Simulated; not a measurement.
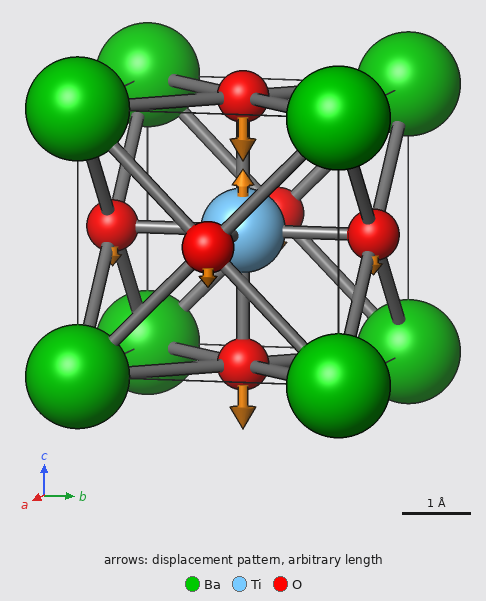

One vibrational mode of a crystal of BaTiO$_{3}$ (a generated structure) at a fixed volume at the zone centre. The orange arrows give the relative displacements of the atoms. A ball-and-stick model of the cell of the calculation, seen slightly off an axis.

Method: DFT r2SCAN, scalar-relativistic, plane waves, PAW.

The input:
```yaml
crystal:
  lattice:
    - [3.9943, 0.0, 0.0]
    - [0.0, 3.9943, 0.0]
    - [0.0, 0.0, 3.9943]
  atoms:
    - { symbol: Ba, position: [0.0, 0.0, 0.0] }
    - { symbol: Ti, position: [0.5, 0.5, 0.5] }
    - { symbol: O, position: [0.5, 0.5, 0.0] }
    - { symbol: O, position: [0.5, 0.0, 0.5] }
    - { symbol: O, position: [0.0, 0.5, 0.5] }
basis:
  ecutwfc: 500
kpoints:
  mp_grid: { grid: [8, 8, 8] }
hamiltonian:
  xc: r2scan
scf:
  occupations: { method: fixed }
output:
  eigenvalues: true
phonons:
  method: dfpt
  dielectric: true
  rigid_motions: translations
  eigenvectors: true
```

Command:
```bash
dft run input.yaml --threads 2 --pin off --max-ram 7168MiB --backend cpu --events-out ev --progress --plain --runs-dir out
```

Frequencies are those without the non-analytic (LO–TO) term.

Question: Describe the mode and give its frequency.

Answer: This is the T₁u mode (triply degenerate; one member of the set is drawn) at 226i cm⁻¹, the lowest optical level, infrared-active by symmetry. The Ba atoms stay at rest; it stretches short O–Ti bonds (2.00 Å); the kinetic energy is shared as O 55 %, Ti 45 %. The frequency is imaginary, so the structure is unstable against this distortion. Freezing in the drawn pattern lowers the space group from Pm-3m to P4mm (No. 99). Its infrared intensity is 250 (D/Å)²/amu for the set.

Run time: the r2SCAN phonon run behind this took 3.1 min of wall time on 2 threads of AMD EPYC 9R45 (Zen 5), with a peak memory of 4.4 GiB. The host was shared with other jobs. The program was a development build.
